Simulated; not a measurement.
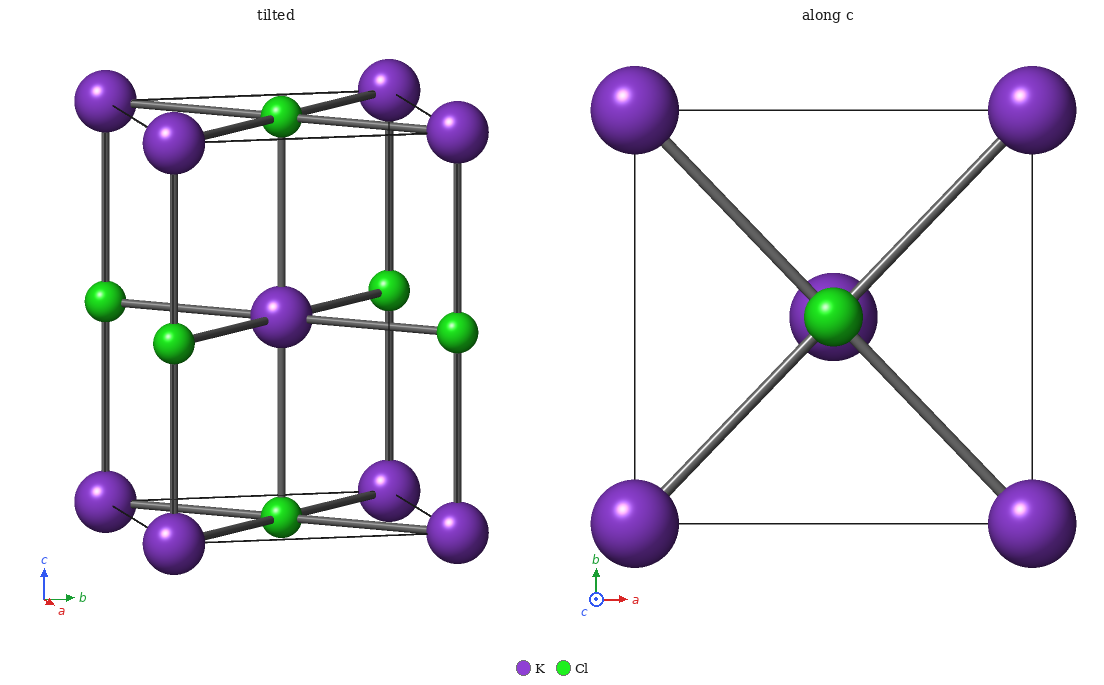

Shown here is a ball-and-stick view of the crystal, taken slightly off an axis and along the c axis. Thin lines show the conventional unit cell, with boundary atoms drawn in all their periodic places.

KCl, space group Immm (No. 71), a = 4.359 Å, b = 4.536 Å, c = 6.290 Å, α = 90.00°, β = 90.00°, γ = 90.00°. Source of the structure: a structure type filled with these elements by a generator (whether the compound takes this form wasn't checked). The cell was then strained or its atoms displaced on purpose. The program was used for an electronic-structure calculation on it.

This one geometry was computed with an electronic-structure code (DFT, plane waves, PAW) at three levels of theory: r2SCAN, PBE and HSE06. It was relaxed with r2SCAN and then strained.

> How does the band gap change with the level of theory?

PBE: a gap of 5.15 eV, direct; r2SCAN: a gap of 5.79 eV, direct; HSE06: a gap of 6.46 eV, direct.

> Collect the results in a table.

| level | cutoff (eV) | k-mesh of the run's cell | gap (eV) | pressure (GPa) |
| --- | --- | --- | --- | --- |
| r2SCAN | 500 | 8×8×8 | 5.79 | 0.0 |
| PBE | 420 | 8×8×8 | 5.15 | 0.8 |
| HSE06 | 420 | 6×6×6 | 6.46 | 0.5 |

Gaps are taken on the k-mesh, the band path or extra points of each run.

Wall times with 2 atoms in the input: PBE single point, 1.1 s; r2SCAN single point, 3.2 s; HSE06 single point, 33 s. They ran on 4 threads of Arm Neoverse V2. The times give a sense of scale, and aren't a controlled comparison. The hosts were shared, so the times are rough. The program was a development build.
